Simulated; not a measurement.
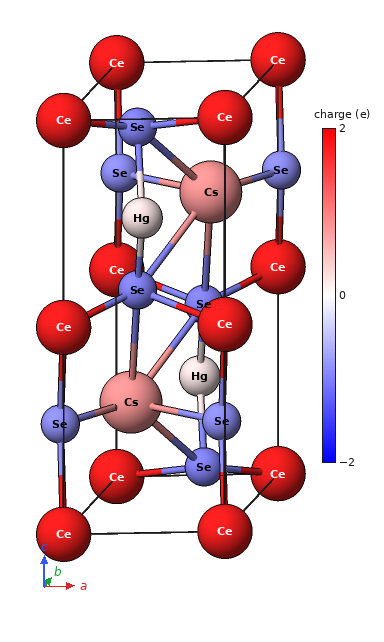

The image is a ball-and-stick drawing of a crystal, viewed slightly off an axis. The wireframe shows the simulation cell. The atoms of this CsCeHgSe$_{3}$ cell are coloured by their Bader charge.

Setup: unnamed code, DFT, PAW plane waves, PBE; plane waves up to 420 eV, Brillouin-zone sampling on a 5×5×2 mesh, Fermi-Dirac smearing of 0.067 eV, no spin polarisation (a spin-restricted run, not always the ground state).

**Which way does the charge move?**

Most positive: Ce; most negative: Se. Charges: about Cs +0.8 e; Ce +1.7 e; Hg +0.2 e; Se -0.9 to -0.8 e.

The model is a generated cell, made by putting these elements into a known structure type (the compound may or may not exist in this form); its atoms and cell weren't optimised. It was run through an electronic-structure code as a DFT input.

Cost: the run behind this (12 atoms in its input) took 2 min of wall time on one thread (processor not recorded). The program was a development build.
